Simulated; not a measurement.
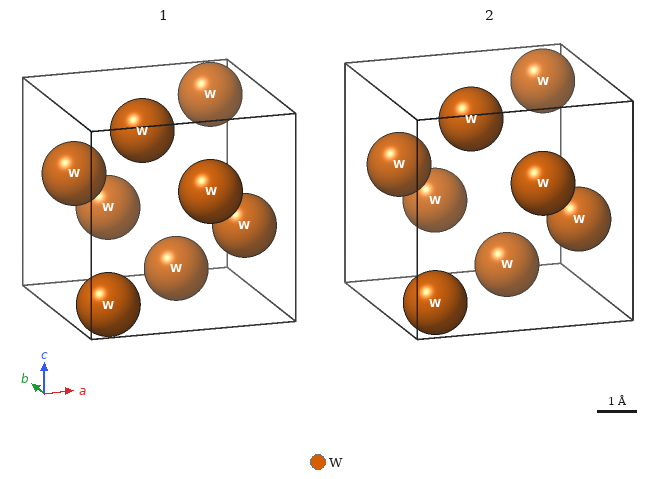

Two geometries of a crystal of W (a generated structure, set up in Fd-3m), drawn at one scale. One is the start of a relaxation, the other its converged end. A spheres-only model of the conventional cell (4 times the calculation's cell), seen slightly off an axis. Lengths and directions refer to the drawn axes.

Computed with an electronic-structure code, DFT, revPBE, plane waves (420 eV) with PAW, scalar-relativistic. Set-up: plane-wave cutoff 420 eV; k-point mesh 10 × 10 × 10; occupations fermi dirac; smearing width 0.1 eV; no spin polarisation; cell and atoms relaxed; force threshold 0.01 eV/Å; at most 60 steps.

Which of the two is the end point?

Structure 2 is the relaxed one. Phase: diamond. Over 3 accepted moves (4 points after the start) the energy falls by 0.516 eV per cell of the calculation. All forces vanish by symmetry, so only the cell relaxes. The pressure goes from 25.21 to −0.01 GPa. The SCF was repeated once at an unchanged geometry on a basis and grid sized afresh for the cell, which shifted the energy by 1.9 meV per cell of the calculation at most. The atoms keep their places relative to the cell (all moves are under 0.005 Å). Cell: a = b = c 5.552 → 5.858 Å (+5.5 %). Volume +17.4 %. Near-neighbour distances that change, for instance: W–W 2.404 → 2.536 Å. The space group stays Fd-3m (No. 227). Cost: 4.4 s on 2 threads of Arm Neoverse V2 (shared host), peak memory 0.35 GiB.
